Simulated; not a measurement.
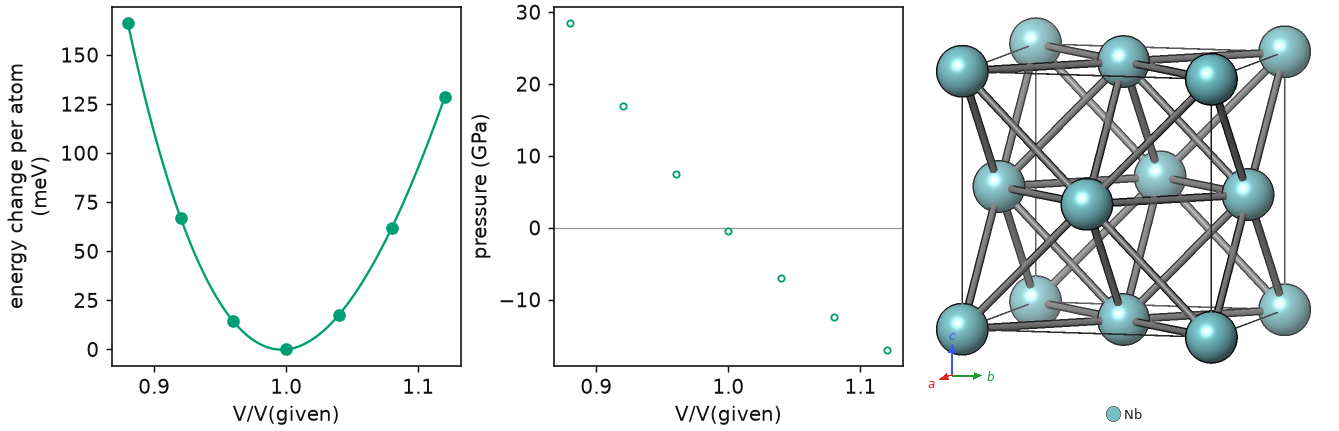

Computed with an electronic-structure code: plane-wave DFT, scalar-relativistic PAW made under PBE with cores redone for the functional, no dispersion; the given relaxed cell is scaled uniformly, energy at zero smearing counts from the unscaled cell, pressure at the given Fermi-Dirac smearing is positive in compression. Level: LDA, no spin polarisation.

| setting | value |
| --- | --- |
| wave cutoff | 420 eV |
| smearing width | 0.1 eV |
| k mesh | 15×15×15 |

Cell as given: a = 2.929 Å, b = 2.929 Å, c = 2.929 Å, α = 60.00°, β = 60.00°, γ = 60.00°; 1 atom.

Figure. Energy change per atom and pressure against V/V(given) for Nb, space group Fm-3m (No. 225). The conventional cell is drawn beside the plot.

V(given) is 17.77 Å³/atom.

A third-order Birch–Murnaghan fit gives V0 = 17.71 Å³/atom, B0 = 182 GPa and B′ = 3.6. The energy change per atom is 166 meV at V/V(given) 0.88 and 129 meV at 1.12; the lowest computed point is at V/V(given) 1.00 (0 meV), in a single well. The pressure falls from 28.51 GPa at V/V(given) 0.88 to −16.95 GPa at 1.12, and changes sign near 1.00.

One of the inputs:
```
crystal:
  lattice:
    - [0.0, 2.0431623868, 2.0431623868]
    - [2.0431623868, 0.0, 2.0431623868]
    - [2.0431623868, 2.0431623868, 0.0]
  atoms:
    - { symbol: Nb, position: [0.0, 0.0, 0.0] }
hamiltonian:
  xc: lda
  pseudopotentials:
    kind: paw
    paw:
      Nb: "pseudopotentials/Nb.paw"
basis:
  ecutwfc: 420
  fft_grid_basis: typed
kpoints:
  mp_grid: { grid: [15, 15, 15], shift: [0, 0, 0] }
magnetization:
  spin_polarized: false
scf:
  occupations: { method: fermi_dirac, width: 0.1 }
  lower_state_search: "off"
output:
  stress: true
```

Cost: 7 timed runs behind this took 0.59 to 0.83 s of wall time each (median 0.72 s), on 2 threads of Arm Neoverse V2. The hosts were shared, so the times are rough. The program was a development build.
